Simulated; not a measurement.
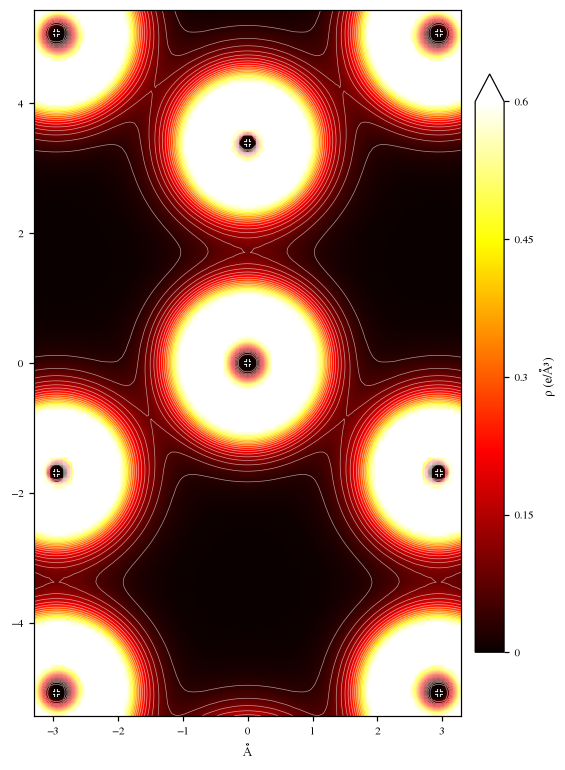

The valence electron density on a plane through atoms (crosses mark nuclei in the plane).

The calculation used an electronic-structure code, DFT, r2SCAN+rVV10, plane waves, PAW.

Candidates:
A. CsCl, a = 5.89 Å, b = 10.16 Å, c = 6.89 Å, α = 90.00°, β = 90.00°, γ = 90.00°. Space group Cmcm; a cell that goes back to a database of computed crystals (as listed there, or changed since), not necessarily the ambient phase; started from the CdTe-36 prototype, which need not be the ambient phase.
B. MgI$_{2}$, a = 5.94 Å, b = 5.94 Å, c = 11.82 Å, α = 90.00°, β = 90.00°, γ = 90.00°. Space group I4₁/amd; started from the anatase prototype, which need not be the ambient phase.
C. CaTlCl$_{3}$, a = 3.81 Å, b = 15.12 Å, c = 9.62 Å, α = 90.00°, β = 90.00°, γ = 90.00°. Space group Cmcm; a cell that goes back to a database of computed crystals (as listed there, or changed since), not necessarily the ambient phase; started from the NaFeF3-63 prototype, which need not be the ambient phase.

**Which system is this?**

Candidate A: CsCl on the (001) plane of the conventional cell, which holds Cs and Cl. Cs–Cl (3.39 Å): ρ at the midpoint is about 0.09 e/Å³.

Wall times: r2SCAN+rVV10 single point (4 atoms), 33 s on 2 threads of Intel Xeon Platinum 8259CL (Skylake/Cascade Lake); r2SCAN+rVV10 relaxation (2 runs, 6 to 10 atoms), 4.2 to 4.9 min each on 2 to 4 threads of AMD EPYC (Zen 3). Each time covers all that its run computed. The hosts were shared, and the program was a development build.
